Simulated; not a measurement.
System: Ag, space group Fd-3m (No. 227).

Structure:
```xyz
2
Lattice="0.0000 3.1653 3.1653 3.1653 0.0000 3.1653 3.1653 3.1653 0.0000" Properties=species:S:1:pos:R:3 pbc="T T T"
Ag    0.7913    0.7913    0.7913
Ag    5.5392    5.5392    5.5392
```

Calculation: plane-wave DFT, scalar-relativistic PAW made under PBE with cores redone for the functional, no dispersion; the given relaxed cell is scaled uniformly, energy at zero smearing counts from the unscaled cell, pressure at the given Fermi-Dirac smearing is positive in compression. Level: revPBE, no spin polarisation.

wave cutoff 420 eV; smearing width 0.1 eV; k mesh 10×10×10.

V(given) is 31.71 Å³/atom.

Describe the result: the energy change per atom and pressure against V/V(given). The V/V(given) takes the values 0.88, 0.92, 0.96, 1.00, 1.04, 1.08, 1.12.

A third-order Birch–Murnaghan fit gives V0 = 31.71 Å³/atom, B0 = 23.5 GPa and B′ = 5.9. The energy change per atom is 44.77 meV at V/V(given) 0.88 and 25.85 meV at 1.12; the lowest computed point is at V/V(given) 1.00 (0.00 meV), and no other minimum shows. The pressure falls from 4.39 GPa at V/V(given) 0.88 to −1.93 GPa at 1.12, and changes sign near 1.00.

| V/V(given) | energy change per atom (meV) | pressure (GPa) |
| --- | --- | --- |
| 0.88 | 44.77 | 4.39 |
| 0.92 | 17.94 | 2.52 |
| 0.96 | 4.07 | 1.09 |
| 1.00 | 0.00 | 0.01 |
| 1.04 | 3.39 | −0.82 |
| 1.08 | 12.46 | −1.45 |
| 1.12 | 25.85 | −1.93 |

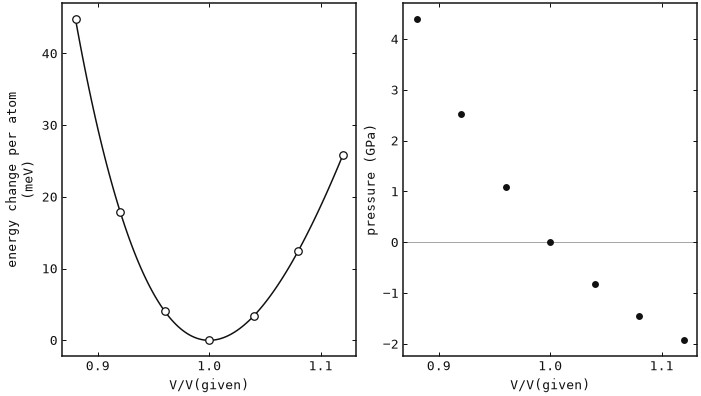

Time and hardware: 7 timed runs behind this (revPBE equation of state; inputs of 2 atoms) took 2.1 to 4.7 s of wall time each (median 2.6 s), on 2 threads of Arm Neoverse N1. The hosts were shared, so the times are rough. The program was a development build.
